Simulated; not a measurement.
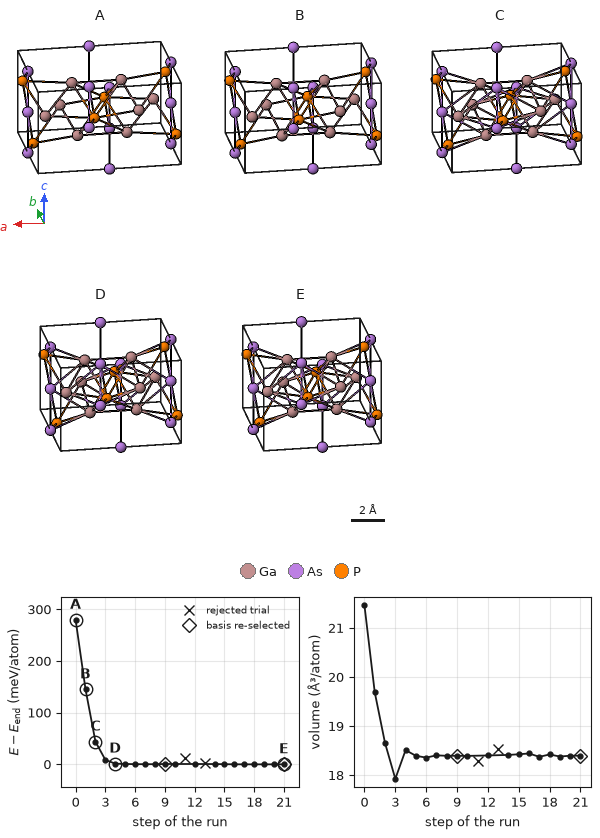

Frames of a relaxation of solid Ga2AsP (built on the Na2CuP-63 type type), marked on the history of the run. Style: ball-and-stick. Shown: the conventional cell (2 times the calculation's cell), from a free direction. Lengths and directions refer to the drawn axes.

These are results of DFT, PBEsol, plane waves, PAW, not measurements. Settings: plane-wave cutoff 420 eV; k-point mesh 4 × 4 × 4; occupations fermi dirac; smearing width 0.03 eV; no spin polarisation; cell and atoms relaxed; force threshold 0.01 eV/Å; at most 120 steps.

Describe the path.

The largest moves relative to the cell, 0.38 Å, are those of P atoms. By element the largest moves are P 0.38 Å, Ga 0.15 Å. As stays in place. Cell: a 8.928 → 7.315 Å (−18.1 %), b 7.171 → 7.407 Å (+3.3 %), c 5.364 → 5.433 Å (+1.3 %). Volume −14.3 %. Among the contacts that change: As–Ga 3.375 → 2.821 Å, Ga–P 3.145 → 2.720 Å, Ga–P 3.042 → 2.655 Å, As–P 2.299 → 2.680 Å. Among the angles between lasting bonds that change: As–P–As 71.3° → 60.9°, As–As–P 125.7° → 120.4°. The space group stays Cmcm (No. 63). Over 17 accepted moves (21 points after the start) the energy falls by 280 meV per atom. Largest force component: 2.7 eV/Å at the start, 0.0016 eV/Å at the end. The pressure goes from −0.77 to 0.01 GPa. The line search rejected the trial steps at points 11, 13 of the run, counted from 0. The SCF was repeated twice at an unchanged geometry on a basis and grid sized afresh for the cell, which shifted the energy by 0.4 meV per atom at most. The run took 2 min on 2 threads of AMD EPYC 7R13 Processor (Zen 3), on a shared host, peak memory 0.63 GiB. Energy changes below include the shifts from bases selected anew. From step 0 to 1: P atoms move most (0.18 Å), volume −8.2 %, energy −135 meV per atom. From step 1 to 2: P atoms move most (0.17 Å), volume −5.3 %, energy −101 meV per atom. From step 2 to 4: Ga atoms move most (0.12 Å), volume −0.8 %, energy −42.6 meV per atom. From step 4 to 21: P atoms move most (0.08 Å), volume −0.6 %, energy −1.3 meV per atom.

```csv
step,"E − E(0), meV/atom","largest force component, eV/Å","pressure, GPa","volume, Å³/atom",note
0,0.00,2.7291,-0.77,21.461,
1,-134.79,1.9861,-0.57,19.692,
2,-235.85,0.6971,-0.48,18.657,
3,-271.20,0.0935,1.65,17.928,
4,-278.46,0.1095,-0.44,18.512,
5,-279.02,0.0597,0.04,18.397,
6,-279.43,0.0093,0.13,18.360,
7,-279.46,0.0201,-0.05,18.406,
8,-279.48,0.0063,-0.01,18.397,
9,-279.09,0.0064,-0.02,18.397,"same geometry, new basis"
10,-279.10,0.0029,-0.01,18.395,
11,-267.89,0.2396,1.30,18.296,rejected
12,-279.11,0.0084,-0.01,18.403,
13,-278.10,0.1309,0.04,18.527,rejected
14,-279.20,0.0242,-0.06,18.414,
15,-279.50,0.0119,-0.05,18.428,
16,-279.70,0.0351,-0.04,18.444,
17,-279.75,0.0094,0.13,18.376,
18,-279.76,0.0070,-0.08,18.424,
19,-279.77,0.0045,0.06,18.382,
20,-279.78,0.0015,0.01,18.398,
21,-279.79,0.0016,0.01,18.398,"same geometry, new basis"
```
